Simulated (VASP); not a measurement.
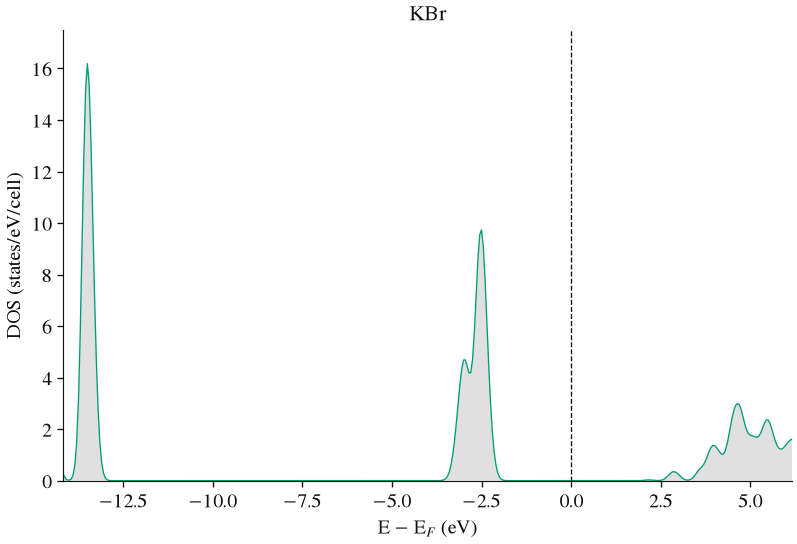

Write a caption that states what the plot shows.

Density of states of KBr, space group R-3m (No. 166), 2 atoms in the cell, rocksalt type, shear (111) strain +2.5%. VASP; DFT, PBE, plane waves, PAW, 6×6×6 k mesh, 520 eV cutoff. Energies are counted from the Fermi level, put mid-gap where there is a gap. The curve is built from the levels of the k mesh with Gaussians 0.3 eV wide, which also blur the band edges.

There is a gap; over the k points computed it is 4.34 eV (direct among those points). The upper group of valence states starts about 1.2 eV under the valence-band top (which lies at −2.2 eV on this axis), with a gap beneath it; it holds about 6 electrons a cell. Within the window shown, the tallest peak of the filled states lies 11.3 eV under the valence-band top, at about 16 states per eV and cell.

Time and hardware: the PBE single point behind this (2 atoms in its input) took 42 s of wall time on one MPI rank of Intel Xeon Platinum 8488C. The command was `mpirun -np 1 vasp_std`. The host was shared with other jobs.
